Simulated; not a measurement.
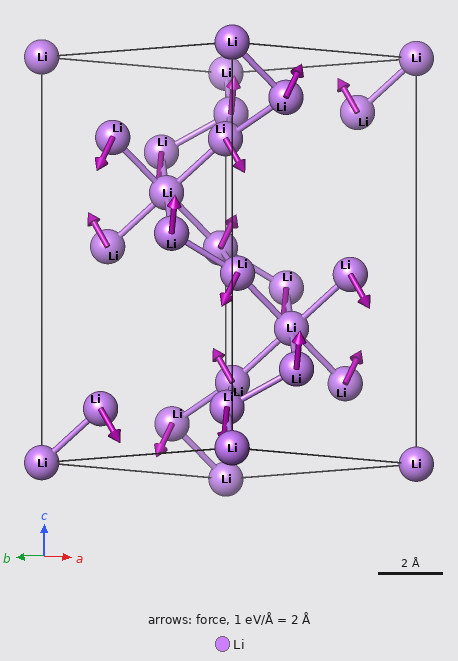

Starting geometry of solid Li (a generated structure, set up in R-3) (coarse preliminary run) with the computed forces as purple arrows. Style: ball-and-stick. Shown: the conventional cell (3 times the calculation's cell), from a free direction. Lengths and directions refer to the drawn axes.

These are results of DFT PBE, scalar-relativistic, plane waves, PAW, not measurements. Settings: plane-wave cutoff 420 eV; k-point mesh 3 × 3 × 3; occupations gaussian; smearing width 0.1 eV; no spin polarisation; cell and atoms relaxed; force threshold 0.04 eV/Å; at most 70 steps.

What follows when this structure is relaxed?

Answer. It isn't relaxed: the largest force vector, on Li atoms, is 0.65 eV/Å. The final displacements follow the starting forces only in part (cosine between the two patterns 0.67). The energy falls by 322 meV per atom in 6 accepted moves (7 points after the start). The largest force component goes from 0.56 to 0.02 eV/Å. The pressure goes from 1.42 to 0.00 GPa. At 1 point the geometry stayed and the basis and grid were re-selected for the new cell (energy shift of less than 0.05 meV per atom at most each time). The largest moves relative to the cell, 0.83 Å, are those of Li atoms. Cell: a = b 6.777 → 6.789 Å (+0.2 %), c 12.840 → 11.209 Å (−12.7 %). Volume −12.4 %. Near-neighbour distances that change, for instance: Li–Li 4.156 → 2.636 Å, Li–Li 2.529 → 2.885 Å, Li–Li 2.583 → 2.925 Å, Li–Li 2.552 → 2.855 Å. Among the angles between lasting bonds that change: Li–Li–Li 113.9° → 65.3°, Li–Li–Li 91.2° → 66.9°, Li–Li–Li 88.4° → 110.3°. The space group stays R-3 (No. 148). The run took 5 s on 1 thread of Intel(R) Xeon(R) 6975P-C (Granite Rapids), with other jobs on the host, peak memory 0.36 GiB.
